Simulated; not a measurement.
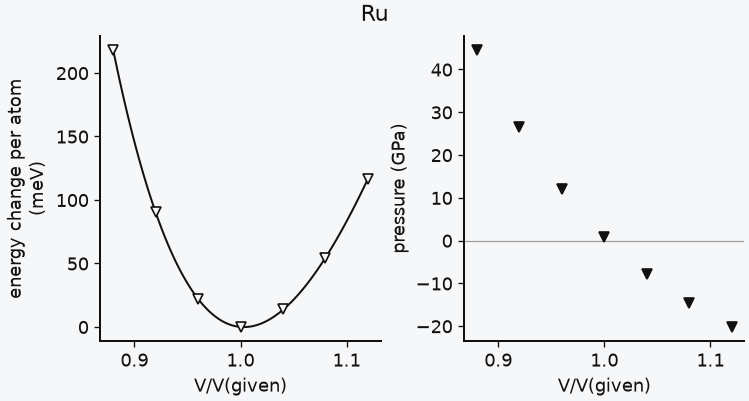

The figure shows the energy change per atom and pressure against V/V(given) for Ru, space group Im-3m (No. 229).

Starting cell:
```
CELL_PARAMETERS angstrom
-1.53263 1.53263 1.53263
1.53263 -1.53263 1.53263
1.53263 1.53263 -1.53263
ATOMIC_POSITIONS crystal
Ru 0.00000 0.00000 0.00000
```

How it was computed, with an electronic-structure code: plane-wave DFT, scalar-relativistic PAW made under PBE with cores redone for the functional, no dispersion; the given relaxed cell is scaled uniformly, energy at zero smearing counts from the unscaled cell, pressure at the given Fermi-Dirac smearing is positive in compression. Level: r2SCAN, spin-polarised. The state reached is ferromagnetic.

| setting | value |
| --- | --- |
| wave cutoff | 500 eV |
| smearing width | 0.05 eV |
| k mesh | 16×16×16 |

V(given) is 14.40 Å³/atom.

Question: What equilibrium volume and bulk modulus follow from the curve?

Answer: A third-order Birch–Murnaghan fit gives V0 = 14.45 Å³/atom, B0 = 242 GPa and B′ = 5.5.

Question: Read off the course of the pressure.

Answer: It falls from 44.56 GPa at V/V(given) 0.88 to −20.21 GPa at 1.12, and changes sign near 1.00.

Limits of the calculation: search for a lower magnetic state is off.

Cost: 7 timed runs behind this (r2SCAN equation of state) needed 6.2 to 12 s of wall time each (median 7.8 s), on 2 threads of Arm Neoverse V1. Launch command: `dft run input.yaml --threads 2 --pin off --max-ram 6144MiB --backend cpu --events-out ev --progress --plain --runs-dir out`. The hosts were shared, and the program was a development build.
